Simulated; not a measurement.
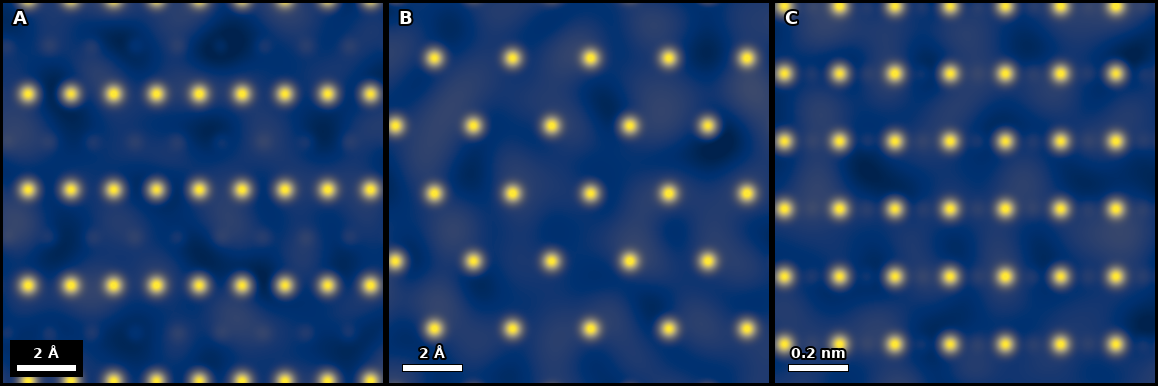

Three views of BaO (Pm-3m, No. 221) along different zone axes. Simulated incoherent Z contrast: every atom adds Z^1.6 spread by a probe of 0.50 Å full width; channelling and multiple scattering are left out. The display is stretched by a gamma of 0.8; percentages refer to the linear signal. The speckle of an amorphous layer was added. Structure used: the input geometry of an electronic-structure calculation (not necessarily at equilibrium); the starting structure was generated, so it need not be a known form of this composition.

```xyz
2
Lattice="3.2739 0.0000 0.0000 0.0000 3.2739 0.0000 0.0000 0.0000 3.2739" Properties=species:S:1:pos:R:3 pbc="T T T"
Ba    0.0000    0.0000    0.0000
O     1.6369    1.6369    1.6369
```

Q: Match the panels to the zone axes [111], [210] and [211].

A is [210]: projected cell 1.46 × 3.27 Å, 90°, plane group p2mm. B is [111]: projected cell 2.67 × 2.67 Å, 120°, plane group p6mm. C is [211]: projected cell 1.89 × 2.31 Å, 90°, plane group p2mm.

Run time: the PBEsol single point behind this (2 atoms in its input) took 1.1 s (wall time) on 4 threads (processor not recorded). The program was a development build.
